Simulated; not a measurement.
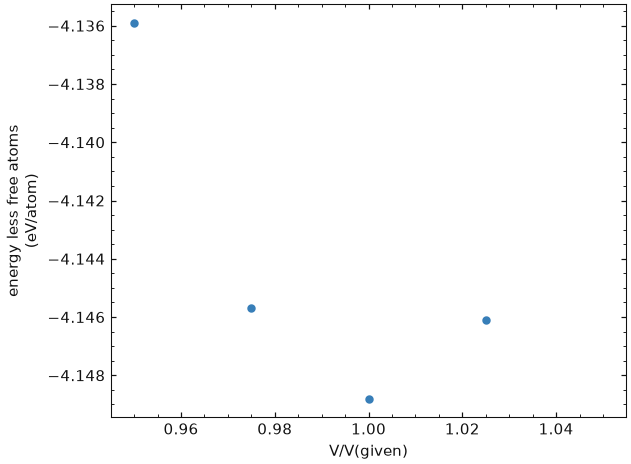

The picture above shows the energy less free atoms against V/V(given) for GaP, space group Fm-3m (No. 225) (cell built by us, not taken from a database).

Structure:
```yaml
crystal:
  lattice:
    - [0.00000, 2.58047, 2.58047]
    - [2.58047, 0.00000, 2.58047]
    - [2.58047, 2.58047, 0.00000]
  atoms:
    - { symbol: Ga, position: [0.00000, 0.00000, 0.00000] }
    - { symbol: P, position: [0.50000, 0.50000, 0.50000] }
```

Computed with an electronic-structure code: periodic Kohn-Sham DFT of a crystal at fixed atoms, scaled to the stated factor times the given cell, energy less spherical unpolarised free atoms. Level: PBE.

method all-electron LAPW; relativity scalar; k mesh 12×12×12; occupations Fermi–Dirac; smearing width 0.05 eV; basis error target 1 (meV/atom); nucleus Gaussian.

V(given) is 17.18 Å³/atom.

The point at V/V(given) 1.050 is left out of the plot. What does the calculation give there?

```csv
V/V(given),energy less free atoms (eV/atom)
1.050,-4.1383
```

Run times: 5 timed runs behind this (inputs of 2 atoms) needed 3.3 to 5 s of wall time each (median 3.3 s), on one thread (processor not recorded). The program was a development build.
